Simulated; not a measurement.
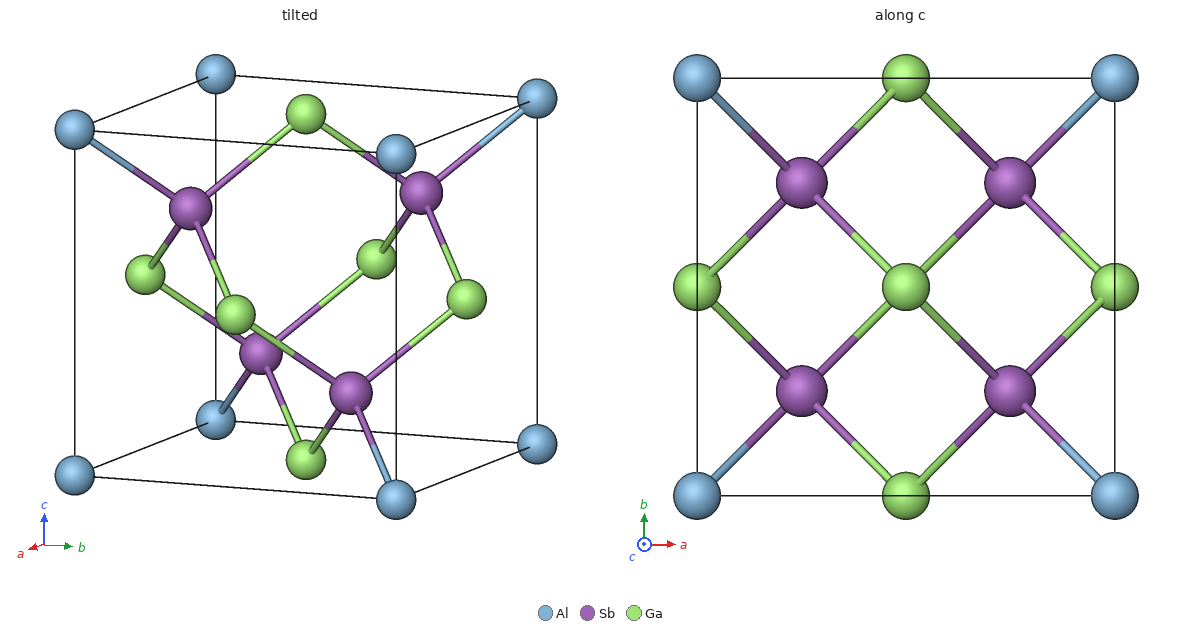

An orthographic ball-and-stick view of the structure, slightly off an axis and along the c axis. One conventional unit cell is framed, with atoms on its boundary repeated.

AlGa₃Sb₄, space group P-43m (No. 215), a = 6.14 Å, b = 6.14 Å, c = 6.14 Å, α = 90.00°, β = 90.00°, γ = 90.00°.

The calculation used an electronic-structure code, difference of finished runs, DFT, r2SCAN, plane waves, PAW, with E_cut = 500 eV.

### What is the electronic character?

A semiconductor at this level, with a gap of 0.69 eV.

The structure comes from a structure type filled with these elements by a generator (whether the compound takes this form wasn't checked). Earlier steps of the study, as a rule a relaxation of our own, may have changed the cell and positions, so they can lie some per cent off the listed ones. It was run through an electronic-structure code as a DFT input.
